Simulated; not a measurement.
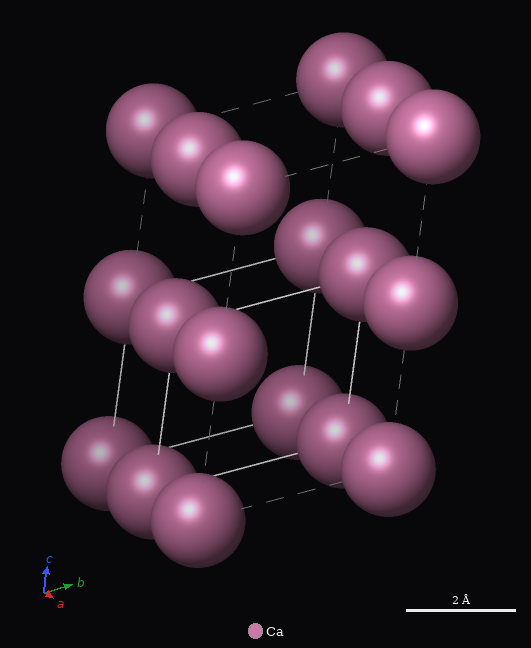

The image is a spheres-only drawing of a crystal, viewed slightly off an axis. The solid frame is a single simulation cell within a 2×1×2 block.

Input for the calculation:
```yaml
crystal:
  lattice:
    - [0.0, 2.7517917035, 2.7517917035]
    - [2.7517917035, 0.0, 2.7517917035]
    - [2.7517917035, 2.7517917035, 0.0]
  atoms:
    - { symbol: Ca, position: [0.0, 0.0, 0.0] }
basis:
  ecutwfc: 420
  ecutrho_ratio: 4
kpoints:
  mp_grid: { grid: [14, 14, 14] }
hamiltonian:
  xc: pbe
scf:
  occupations: { method: gaussian, width: 0.05 }
output:
  forces: true
  stress: true
  eigenvalues: true
  populations: true
magnetization:
  noncollinear: true
  spin_orbit: true
```

Results below were computed with DFT PBE, spin-orbit coupling, plane waves, PAW; the settings were a 420 eV plane-wave basis, a 14×14×14 k-point grid, Gaussian smearing of 0.05 eV, no moments seeded, so the run stays non-magnetic, spinor wavefunctions.

**Classify it as metallic or gapped, with the value.**

No gap: in this calculation bands cross the Fermi level.

**What pressure does the calculation give for this cell?**

The computed pressure is 0.2 GPa (compressed: it would expand).

Origin of the cell: the standard structure of this element. Earlier steps of the study may have refined or changed the cell and positions. It was run through an electronic-structure code as a DFT input.

Cost: a run of the PBE single point with spin-orbit coupling behind this took 2.8 s on 8 threads (processor not recorded). The program was a development build.
